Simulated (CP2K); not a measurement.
# Single-point calculation of InP

InP (2 atoms in the cell), computed with with the settings of its input (CP2K 2026.2).

The structure was built on a prototype by a generator. The geometry comes from this level: r2SCAN. It belongs to a series of runs on one base structure; here: KPOINTS = 7x7x7.

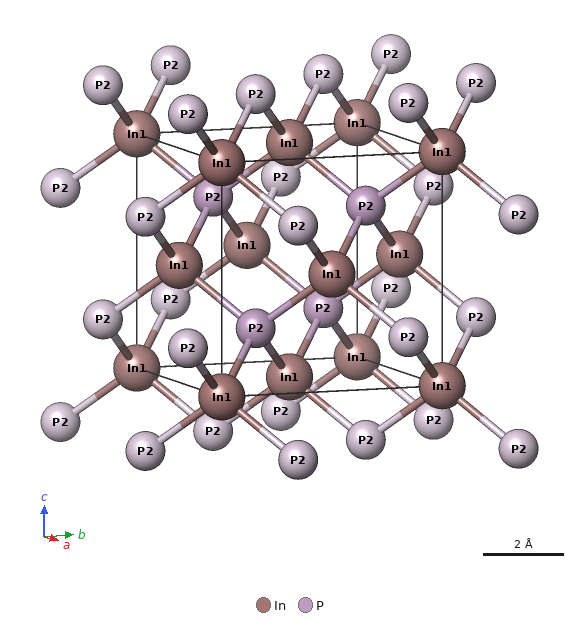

Figure 1. The structure (ball-and-stick view of the cell 4 times as large as that of the calculation, set on its symmetry axes, seen slightly off an axis; neighbours outside the cell are drawn fainter; atoms are numbered from 1 in the order of the input). An atom can appear more than once, as a periodic image.

### Input
```
&GLOBAL
 PROJECT run
 RUN_TYPE ENERGY_FORCE
 PRINT_LEVEL LOW
&END GLOBAL
&FORCE_EVAL
 METHOD QS
 STRESS_TENSOR ANALYTICAL
 &DFT
  BASIS_SET_FILE_NAME BASIS_MOLOPT
  POTENTIAL_FILE_NAME GTH_POTENTIALS
  &QS
   EXTRAPOLATION USE_GUESS
  &END QS
  &MGRID
   CUTOFF 350
   REL_CUTOFF 50
  &END MGRID
  &XC
   &XC_FUNCTIONAL PBE
   &END XC_FUNCTIONAL
  &END XC
  &KPOINTS
   SCHEME MONKHORST-PACK 7 7 7
   SYMMETRY F
   FULL_GRID F
  &END KPOINTS
  &SCF
   ADDED_MOS 8
   EPS_SCF 1e-6
   MAX_SCF 80
   &DIAGONALIZATION
   &END DIAGONALIZATION
   &MIXING
    METHOD BROYDEN_MIXING
    ALPHA 0.3
   &END MIXING
   &SMEAR
    METHOD FERMI_DIRAC
    ELECTRONIC_TEMPERATURE [K] 232
   &END SMEAR
   &PRINT
    &ITERATION_INFO
    &END ITERATION_INFO
   &END PRINT
  &END SCF
  &PRINT
   &BAND_STRUCTURE
    FILE_NAME bands.bs
    ADDED_MOS 6
    &KPOINT_SET
     UNITS B_VECTOR
     SPECIAL_POINT 0.00000000 0.00000000 0.00000000
     NPOINTS 0
    &END KPOINT_SET
    &KPOINT_SET
     UNITS B_VECTOR
     SPECIAL_POINT -0.50000000 -0.50000000 0.00000000
     NPOINTS 0
    &END KPOINT_SET
    &KPOINT_SET
     UNITS B_VECTOR
     SPECIAL_POINT -0.37500000 -0.37500000 0.25000000
     NPOINTS 0
    &END KPOINT_SET
    &KPOINT_SET
     UNITS B_VECTOR
     SPECIAL_POINT -0.37500000 0.00000000 0.37500000
     NPOINTS 0
    &END KPOINT_SET
    &KPOINT_SET
     UNITS B_VECTOR
     SPECIAL_POINT 0.00000000 0.00000000 0.50000000
     NPOINTS 0
    &END KPOINT_SET
    &KPOINT_SET
     UNITS B_VECTOR
     SPECIAL_POINT -0.50000000 -0.25000000 0.25000000
     NPOINTS 0
    &END KPOINT_SET
   &END BAND_STRUCTURE
  &END PRINT
 &END DFT
 &SUBSYS
  &CELL
   A 4.17728655 0.00000000 0.00000000
   B 2.08864327 3.61763627 0.00000000
   C 2.08864327 1.20587876 3.41074018
  &END CELL
  &COORD
   SCALED
   In -0.00000000 0.00000000 0.00000000
   P 0.25000000 0.25000000 0.25000000
  &END COORD
  &KIND In
   BASIS_SET DZVP-MOLOPT-SR-GTH
   POTENTIAL GTH-PBE
  &END KIND
  &KIND P
   BASIS_SET DZVP-MOLOPT-SR-GTH
   POTENTIAL GTH-PBE
  &END KIND
 &END SUBSYS
 &PRINT
  &STRESS_TENSOR
  &END STRESS_TENSOR
  &FORCES
  &END FORCES
 &END PRINT
&END FORCE_EVAL
```

Run as:
```bash
cp2k.psmp -i run.inp
```

### Log
```
CP2K| version string:                                       CP2K version 2026.2
 CP2K|            -lib tblite libvori libbqb
 CP2K| Input file name                                                   run.inp

 GLOBAL| Force Environment number                                              1
 GLOBAL| Cholesky decomposition library                                ScaLAPACK
 GLOBAL| Direct generalized diagonalization requested                          F
 GLOBAL| Matrix multiplication library                                 ScaLAPACK

 GENERATE|  Preliminary Number of Bonds generated:                             0
 GENERATE|  Achieved consistency in connectivity generation.

 *******************************************************************************
 *******************************************************************************
 **                                                                           **
 **     #####                         ##              ##                      **
 **    ##   ##            ##          ##              ##                      **
 **   ##     ##                       ##            ######                    **
 **   ##     ##  ##   ##  ##   #####  ##  ##   ####   ##    #####    #####    **
 **   ##     ##  ##   ##  ##  ##      ## ##   ##      ##   ##   ##  ##   ##   **
 **   ##  ## ##  ##   ##  ##  ##      ####     ###    ##   ######   ######    **
 **    ##  ###   ##   ##  ##  ##      ## ##      ##   ##   ##       ##        **
 **     #######   #####   ##   #####  ##  ##  ####    ##    #####   ##        **
 **           ##                                                    ##        **
 **                                                                           **
 **                                                ... make the atoms dance   **
 **                                                                           **
 **                      J. Chem. Phys. 152, 194103 (2020)                    **
 **                                                                           **
 *******************************************************************************

 TOTAL NUMBERS AND MAXIMUM NUMBERS

  Total number of            - Atomic kinds:                                   2
                             - Atoms:                                          2
                             - Shell sets:                                     2
                             - Shells:                                        12
                             - Primitive Cartesian functions:                 10
                             - Cartesian basis functions:                     44
                             - Spherical basis functions:                     38

  Maximum angular momentum of- Orbital basis functions:                        3
                             - Local part of the GTH pseudopotential:          0
                             - Non-local part of the GTH pseudopotential:      4

 SCF PARAMETERS         Density guess:                                    ATOMIC
                        --------------------------------------------------------
                        max_scf:                                              80
                        max_scf_history:                                       0
                        max_diis:                                              4
                        --------------------------------------------------------
                        eps_scf:                                        1.00E-06
                        eps_scf_history:                                0.00E+00
                        eps_diis:                                       1.00E-01
                        eps_eigval:                                     1.00E-05
                        --------------------------------------------------------
                        level_shift [a.u.]:                             0.000000
                        added MOs                                         8    0
                        --------------------------------------------------------
                        Mixing method:                            BROYDEN_MIXING
                                                charge density mixing in g-space
                        --------------------------------------------------------
                        Smear method:                                FERMI_DIRAC
                        Electronic temperature [K]:                        232.0
                        Electronic temperature [a.u.]:                  7.35E-04
                        Accuracy threshold:                             1.00E-10
                        --------------------------------------------------------
                        No outer SCF

 Extrapolation method: initial_guess

 Number of electrons:                                                         18
 Number of occupied orbitals:                                                  9
 Number of molecular orbitals:                                                17

 Number of orbital functions:                                                 38
 Number of independent orbital functions:                                     38

 SCF WAVEFUNCTION OPTIMIZATION

  ------------------------------------------------------------------------------
     1 NoMix/Diag. 0.30E+00    1.0     1.42882104       -62.9914892223 -6.30E+01
     2 Broy./Diag. 0.30E+00    1.3     0.09948970       -62.8980193785  9.35E-02
     3 Broy./Diag. 0.30E+00    1.3     0.08671747       -62.9120911561 -1.41E-02
     4 Broy./Diag. 0.30E+00    1.3     0.00914109       -62.9207494911 -8.66E-03
     5 Broy./Diag. 0.30E+00    1.3     0.00065492       -62.9284633104 -7.71E-03
     6 Broy./Diag. 0.30E+00    1.3     0.00044475       -62.9233189301  5.14E-03
     7 Broy./Diag. 0.30E+00    1.3     0.00016537       -62.9213212211  2.00E-03
     8 Broy./Diag. 0.30E+00    1.3     0.00012429       -62.9221060035 -7.85E-04
     9 Broy./Diag. 0.30E+00    1.3     0.00001048       -62.9224977157 -3.92E-04
    10 Broy./Diag. 0.30E+00    1.3     0.00000142       -62.9225065154 -8.80E-06
    11 Broy./Diag. 0.30E+00    1.3     0.00000229       -62.9225092461 -2.73E-06
    12 Broy./Diag. 0.30E+00    1.3     0.00000032       -62.9225101161 -8.70E-07

  *** SCF run converged in    12 steps ***

  Electronic density on regular grids:        -17.9999999976        0.0000000024
  Core density on regular grids:               17.9999999980       -0.0000000020
  Total charge density on r-space grids:        0.0000000005
  Total charge density g-space grids:           0.0000000005

  Overlap energy of the core charge distribution:               0.00000000007595
  Self energy of the core charge distribution:               -106.35184076003340
  Core Hamiltonian energy:                                     31.68192202284294
  Hartree energy:                                              20.87886337207532
  Exchange-correlation energy:                                 -9.13145475086708
  Electronic entropic energy:                                  -0.00000000023361
  Fermi energy:                                                 0.17840944152253

  Total energy:                                               -62.92251011613989
  Total energy (extrapolated to T->0):                        -62.92251011602308

 KPOINTS| Band Structure Calculation
 KPOINTS| Number of k-point sets                                               6
 KPOINTS| Number of added MOs/bands                                            6
 KPOINTS| Number of k-points in set    1                                       1
 KPOINTS| In units of b-vector [2pi/Bohr]
 KPOINTS| Special point     1 not specifi     0.000000     0.000000     0.000000
 KPOINTS| Time for k-point line                                            0.004
 KPOINTS| Number of k-points in set    2                                       1
 KPOINTS| In units of b-vector [2pi/Bohr]
 KPOINTS| Special point     1 not specifi    -0.500000    -0.500000     0.000000
 KPOINTS| Time for k-point line                                            0.004
 KPOINTS| Number of k-points in set    3                                       1
 KPOINTS| In units of b-vector [2pi/Bohr]
 KPOINTS| Special point     1 not specifi    -0.375000    -0.375000     0.250000
 KPOINTS| Time for k-point line                                            0.004
 KPOINTS| Number of k-points in set    4                                       1
 KPOINTS| In units of b-vector [2pi/Bohr]
 KPOINTS| Special point     1 not specifi    -0.375000     0.000000     0.375000
 KPOINTS| Time for k-point line                                            0.004
 KPOINTS| Number of k-points in set    5                                       1
 KPOINTS| In units of b-vector [2pi/Bohr]
 KPOINTS| Special point     1 not specifi     0.000000     0.000000     0.500000
 KPOINTS| Time for k-point line                                            0.004
 KPOINTS| Number of k-points in set    6                                       1
 KPOINTS| In units of b-vector [2pi/Bohr]
 KPOINTS| Special point     1 not specifi    -0.500000    -0.250000     0.250000
 KPOINTS| Time for k-point line                                            0.004

 ENERGY| Total FORCE_EVAL ( QS ) energy [hartree]            -62.922508984249944

 FORCES| Atomic forces [hartree/bohr]
 FORCES|   Atom     x               y               z               |f|
 FORCES|      1 -1.65559988E-09 -4.81047281E-09 -5.68877782E-09   7.63176603E-09
 FORCES|      2  7.71748287E-09  8.30888226E-09  8.16392151E-09   1.39730698E-08
 FORCES| Sum     6.06188299E-09  3.49840946E-09  2.47514369E-09
 FORCES| Total atomic force                                       7.42372079E-09

 STRESS| Analytical stress tensor [bar]
 STRESS|                        x                   y                   z
 STRESS|      x        2.13274847716E+04  -3.72297975701E-01  -2.63254600438E-01
 STRESS|      y       -3.72297975701E-01   2.13278496816E+04  -9.81889157842E-02
 STRESS|      z       -2.63254600438E-01  -9.81889157842E-02   2.13281493902E+04
 STRESS| 1/3 Trace                                             2.13278279478E+04
 STRESS| Determinant                                           9.70152228328E+12

 STRESS| Eigenvectors and eigenvalues of the analytical stress tensor [bar]
 STRESS|                        1                   2                   3
 STRESS| Eigenvalues   2.13271745774E+04   2.13280642785E+04   2.13282449874E+04
 STRESS|      x           0.825171508055     -0.416614906633     -0.381476082953
 STRESS|      y           0.494713170111      0.858969596001      0.132023151247
 STRESS|      z           0.272673544028     -0.297662985132      0.914902118081
```

### Summary

- outcome: converged
- space group (tolerance 0.01 Å): F-43m (216)
- electrons treated: 18
- free energy: −1712.2087 eV
- band gap: 0.55 eV
- pressure: 2.13 GPa
- largest force (length of the vector): under 0.001 eV/Å
- hardware: 2 threads of Arm Neoverse V2, 128 GiB of memory available, shared host
- wall time: 18 s (CPU time 28 s)
- peak memory: 0.25 GiB

### Remarks

Settings noted for this run: KPOINTS = 7x7x7.
